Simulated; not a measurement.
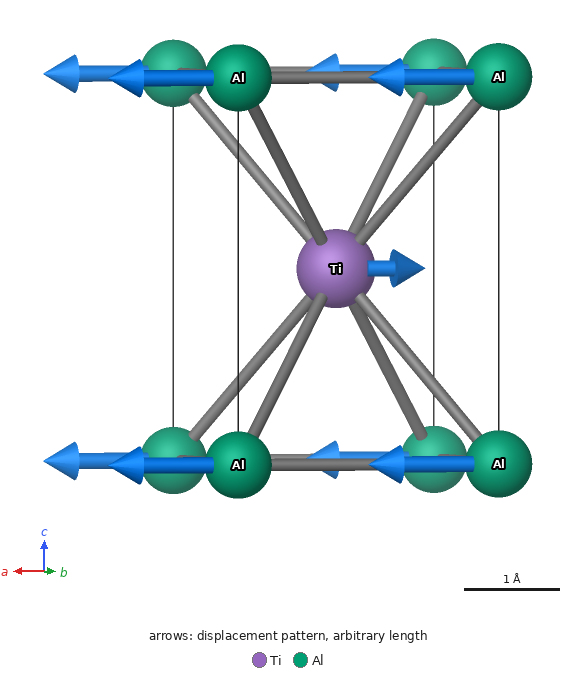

The lowest optical mode of crystalline TiAl (a generated structure), space group P4/mmm (No. 123), at the zone centre. The blue arrows give the relative displacements of the atoms. The picture is a ball-and-stick view of the cell of the calculation, seen from a free direction.

These are results of DFT PBE, scalar-relativistic, plane waves, PAW, not measurements.

The input:
```yaml
crystal:
  lattice:
    - [2.8253521409, 0.0, 0.0]
    - [0.0, 2.8253521409, 0.0]
    - [0.0, 0.0, 4.0764215337]
  atoms:
    - { symbol: Ti, position: [0.5, 0.5, 0.5] }
    - { symbol: Al, position: [0.0, 0.0, 0.0] }
basis:
  ecutwfc: 420
kpoints:
  mp_grid: { grid: [20, 20, 14] }
hamiltonian:
  xc: pbe
scf:
  occupations: { method: fermi_dirac, width: 0.15 }
output:
  eigenvalues: true
phonons:
  method: dfpt
  eigenvectors: true
```

Run as
```bash
dft run input.yaml --threads 1 --pin off --max-ram 2560MiB --backend cpu --events-out ev --progress --plain --runs-dir out
```

The frequencies depend somewhat on the k-mesh and the smearing.

Is this crystal at a minimum with respect to the drawn distortion?

Answer. Yes: this softest mode has a real frequency, and so have all others here. That speaks for this wave vector alone: the rest of the zone isn't judged here. This is the E_u mode (doubly degenerate; one member of the set is drawn) at 260 cm⁻¹, the lowest optical level, infrared-active by symmetry. The Al sublattice moves against the Ti sublattice, along a; the kinetic energy is shared as Al 64 %, Ti 36 %. In this calculation the crystal has no gap, so free carriers would screen its infrared response.

Timing: the PBE phonon run behind this needed 98 s of wall time on one thread of Intel Xeon Platinum 8488C (Sapphire Rapids), with a peak memory of 1.4 GiB. The host was shared with other jobs. The program was a development build.
